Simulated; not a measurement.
**What a change does: single-point calculation on AlN**

System: AlN (2 atoms in the cell).
Method of run 1: DFT, PBE, plane waves, PAW, no spin polarisation.

The structure was built on a prototype by a generator. The geometry comes from this level: PBE. Text and figures count atoms from 1; the logs count them from 0 in places.

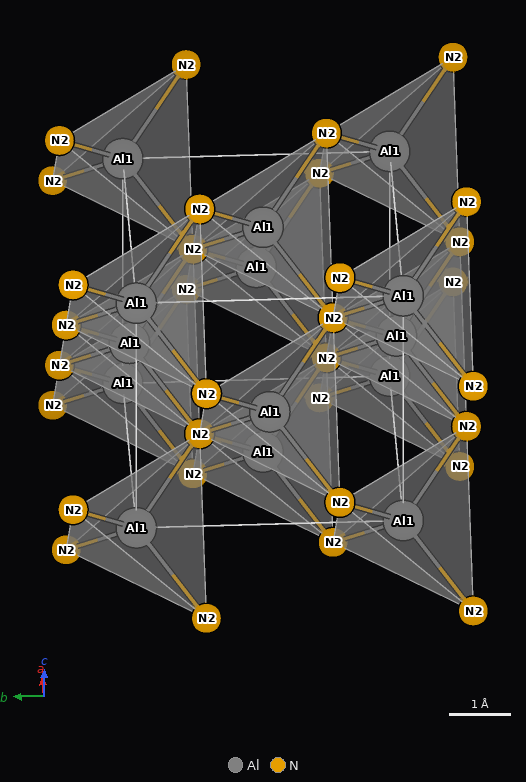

Fig. 1: The structure as given in the input (polyhedral view of the cell 4 times as large as that of the calculation, set on its symmetry axes, seen at an oblique angle; polyhedra are completed across the faces of the cell; atoms are numbered from 1 in the order of the input).

**Input, run 1**
```yaml
crystal:
  lattice:
    - [0.0, 2.2015394246, 2.2015394246]
    - [2.2015394246, 0.0, 2.2015394246]
    - [2.2015394246, 2.2015394246, 0.0]
  atoms:
    - { symbol: Al, position: [0.0, 0.0, 0.0] }
    - { symbol: "N", position: [0.25, 0.25, 0.25] }
kpoints:
  mp_grid: { grid: [8, 8, 8] }
hamiltonian:
  xc: pbe
scf:
  occupations: { method: fixed }
  n_extra_bands: 4
output:
  forces: true
  stress: true
  eigenvalues: true
```

Command:
```bash
dft run input.yaml --threads 2 --pin off --max-ram 3686MiB --backend cpu --events-out ev --progress --plain --runs-dir out
```

Hardware: 2 threads of Arm Neoverse V2, 24 GiB of memory available, shared host.

**Output, shortened to warnings, some set-up lines, iterations and results (run 1)**
```
Basis set: ecut = 420 eV, 411 PW (Γ), exchange–correlation on 48×48×48 points (8 copies of the dense FFT grid, shifted against one another)
Symmetry: 24 space group operations
k-points: 29 of 512 (time reversal used)
Initial density: superposition of atomic densities (neutral atoms: chi_scale 0, normalization atom), corrected by the library's trained network
[...]
SCF iter   1: F=—  HF=-924.210749 eV  |F-HF|=—  |Δ(HF+E_count)|=         —  Δρ=6.98e-4  dr2=3.52e-5  ethr=1.77e-3  ⟨swp⟩=4.7  Hψ=1532  notcnv=0  defer=14
SCF iter   2: F=—  HF=-924.210897 eV  |F-HF|=—  |Δ(HF+E_count)|=   1.48e-4  Δρ=3.34e-4  dr2=7.90e-6  ethr=4.40e-7  ⟨swp⟩=2.0  Hψ=639  notcnv=0  defer=56
SCF iter   3: F=—  HF=-924.210932 eV  |F-HF|=—  |Δ(HF+E_count)|=   3.57e-5  Δρ=1.61e-4  dr2=4.00e-6  ethr=9.88e-8  ⟨swp⟩=2.0  Hψ=348  notcnv=0  defer=56
SCF iter   4: F=-924.210933 eV  HF=-924.210933 eV  |F-HF|=8.44e-8  |Δ(HF+E_count)|=   3.25e-7  Δρ=1.70e-5  dr2=1.90e-8  ethr=5.00e-8  ⟨swp⟩=2.6  Hψ=335  notcnv=0  defer=56
SCF iter   5: F=-924.210933 eV  HF=-924.210933 eV  |F-HF|=1.70e-9  |Δ(HF+E_count)|=   8.63e-8  Δρ=3.29e-6  dr2=9.04e-10  ethr=2.38e-10  ⟨swp⟩=2.2  Hψ=335  notcnv=0  defer=56
SCF iter   6: F=-924.210933 eV  HF=-924.210933 eV  |F-HF|=1.41e-11  |Δ(HF+E_count)|=   1.94e-9  Δρ=2.92e-7  dr2=7.00e-12  ethr=1.13e-11  ⟨swp⟩=3.8  Hψ=1212  notcnv=0
SCF 1 converged in 6 iterations: F = -924.210933 eV  dr2 = 7.00e-12
SCF converged after 6 iterations
Free energy (F): -924.210933 eV
Harris-Foulkes:  -924.210933 eV  (|F-HF|=1.41e-11)
Internal energy: -924.210933 eV  (E = F + TS)
E sigma→0 (E₀):  -924.210933 eV
Fermi energy:    6.722524 eV
--- Per-component energies (eV) ---
  E_band       = 13.744646
  E_kinetic    = 158.452706
  E_local      = -224.994257  (includes V_loc(G=0)·N_el)
  E_nonlocal   = 55.302503
  E_hartree    = 77.846650
  E_xc         = -101.544564
  E_vxc        = -107.580894  (∫ρ·V_xc dr)
  E_paw        = -595.034389  (= ΣΔE_a)
  E_vpaw       = -23.128816  (= ΣTr[D̂ρ^β])
  E_aug_tail   = 0.000097  (compensation charges beyond the density's cutoff)
  E_ewald      = -294.239679
  E_smearing   = -0.000000  (= −TS)
  E_closure    = -0.000000  (closes the sum)
  Σ components = -924.210933   (vs F -924.210933, Δ=0.00e0)
--- Forces (eV/Å), atoms counted from 1 ---
  atom   1  Al     0.00000000    -0.00000000     0.00000000
  atom   2  N     -0.00000000     0.00000000    -0.00000000
  max |Σ_I F_I| component: 1.85e-16 eV/Å
--- Stress (GPa, compression-positive) ---
        0.018427       0.000000      -0.000000
        0.000000       0.018427       0.000000
       -0.000000       0.000000       0.018427
  P = ⅓ Tr σ = 0.0184 GPa (0.184 kbar)
```

The input of run 2 differs as follows (lines with − go, lines with + come):
```diff
-    - [0.0, 2.2015394246, 2.2015394246]
-    - [2.2015394246, 0.0, 2.2015394246]
-    - [2.2015394246, 2.2015394246, 0.0]
+    - [0.0, 2.2447178264, 2.2447178264]
+    - [2.2447178264, 0.0, 2.2447178264]
+    - [2.2447178264, 2.2447178264, 0.0]
```

Predict how the results change.

With the same functional and potentials, run 2 lies 21.0 meV per atom higher. The gap on the mesh goes from 3.31 to 3.28 eV. The pressure goes from 0.02 to −10.00 GPa. The volume per atom goes from 10.67 to 11.31 Å³. The cell is scaled evenly with the atoms at fixed fractional positions, so −ΔP/Δ ln V estimates the bulk modulus midway between the two volumes: about 170 GPa. The number of SCF iterations is the same. The plane waves at Γ go from 411 to 459.

**Output, shortened to warnings, some set-up lines, iterations and results (run 2)**
```
Basis set: ecut = 420 eV, 459 PW (Γ), exchange–correlation on 48×48×48 points (8 copies of the dense FFT grid, shifted against one another)
Symmetry: 24 space group operations
k-points: 29 of 512 (time reversal used)
Initial density: superposition of atomic densities (neutral atoms: chi_scale 0, normalization atom), corrected by the library's trained network
[...]
SCF iter   1: F=—  HF=-924.168781 eV  |F-HF|=—  |Δ(HF+E_count)|=         —  Δρ=6.52e-4  dr2=3.99e-5  ethr=1.77e-3  ⟨swp⟩=4.7  Hψ=1548  notcnv=0  defer=7
SCF iter   2: F=—  HF=-924.168960 eV  |F-HF|=—  |Δ(HF+E_count)|=   1.79e-4  Δρ=3.17e-4  dr2=8.11e-6  ethr=4.98e-7  ⟨swp⟩=2.0  Hψ=638  notcnv=0  defer=55
SCF iter   3: F=—  HF=-924.168997 eV  |F-HF|=—  |Δ(HF+E_count)|=   3.69e-5  Δρ=1.10e-4  dr2=2.05e-6  ethr=1.01e-7  ⟨swp⟩=2.0  Hψ=335  notcnv=0  defer=56
SCF iter   4: F=-924.168997 eV  HF=-924.168997 eV  |F-HF|=6.90e-8  |Δ(HF+E_count)|=   1.54e-7  Δρ=1.83e-5  dr2=4.77e-8  ethr=2.56e-8  ⟨swp⟩=2.7  Hψ=343  notcnv=0  defer=56
SCF iter   5: F=-924.168997 eV  HF=-924.168997 eV  |F-HF|=2.48e-9  |Δ(HF+E_count)|=   8.39e-8  Δρ=4.75e-6  dr2=2.03e-9  ethr=5.96e-10  ⟨swp⟩=2.6  Hψ=356  notcnv=0  defer=56
SCF iter   6: F=-924.168997 eV  HF=-924.168997 eV  |F-HF|=3.37e-11  |Δ(HF+E_count)|=   2.80e-9  Δρ=4.56e-7  dr2=1.71e-11  ethr=2.54e-11  ⟨swp⟩=4.0  Hψ=1205  notcnv=0
SCF 1 converged in 6 iterations: F = -924.168997 eV  dr2 = 1.71e-11
SCF converged after 6 iterations
Free energy (F): -924.168997 eV
Harris-Foulkes:  -924.168997 eV  (|F-HF|=3.37e-11)
Internal energy: -924.168997 eV  (E = F + TS)
E sigma→0 (E₀):  -924.168997 eV
Fermi energy:    6.138888 eV
--- Per-component energies (eV) ---
  E_band       = 9.898103
  E_kinetic    = 155.981446
  E_local      = -230.319092  (includes V_loc(G=0)·N_el)
  E_nonlocal   = 54.821271
  E_hartree    = 79.391655
  E_xc         = -100.810666
  E_vxc        = -106.629547  (∫ρ·V_xc dr)
  E_paw        = -594.653893  (= ΣΔE_a)
  E_vpaw       = -22.739372  (= ΣTr[D̂ρ^β])
  E_aug_tail   = 0.000097  (compensation charges beyond the density's cutoff)
  E_ewald      = -288.579815
  E_smearing   = -0.000000  (= −TS)
  E_closure    = 0.000000  (closes the sum)
  Σ components = -924.168997   (vs F -924.168997, Δ=0.00e0)
--- Forces (eV/Å), atoms counted from 1 ---
  atom   1  Al     0.00000000    -0.00000000    -0.00000000
  atom   2  N     -0.00000000     0.00000000     0.00000000
  max |Σ_I F_I| component: 1.20e-16 eV/Å
--- Stress (GPa, compression-positive) ---
      -10.004045      -0.000000       0.000000
       -0.000000     -10.004045       0.000000
        0.000000       0.000000     -10.004045
  P = ⅓ Tr σ = -10.0040 GPa (-100.040 kbar)
```

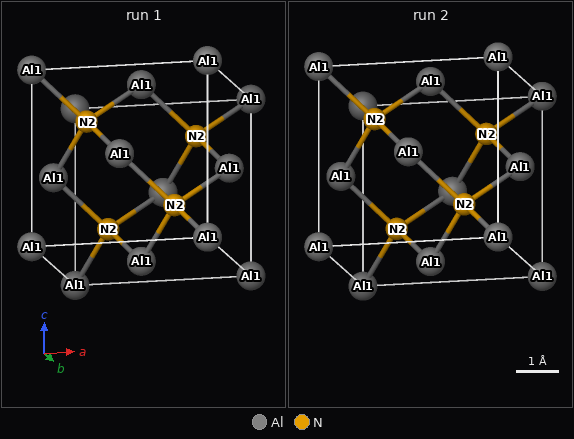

Fig. 2: The two input geometries at one scale (ball-and-stick view of the cell 4 times as large as that of the calculation, set on its symmetry axes, seen at an oblique angle). The atoms keep their places relative to the cell (all moves are under 0.005 Å). Cell: a = b = c 4.403 → 4.489 Å (+2.0 %). Volume +6.0 %. Among the contacts that change: Al1–N2 1.907 → 1.944 Å.

**The two runs side by side**

```csv
quantity,run 1,run 2
outcome,converged,converged
free energy per atom (eV),−462.1055,−462.0845
gap on the mesh (eV),3.31,3.28
pressure (GPa),0.02,−10.00
volume per atom (Å³),10.67,11.31
largest force (eV/Å),0.000,0.000
SCF iterations,6,6
irreducible k-points,29,29
plane waves at Γ,411,459
```

For run 2: The cell is under a tension of 10.0 GPa at this level, so it is not at its volume of zero pressure.

Two timed runs behind this (PBE single point; inputs of 2 atoms) took 0.39 s of wall time each, on 2 threads of Arm Neoverse V2. The machines were shared, and the program was a development build.
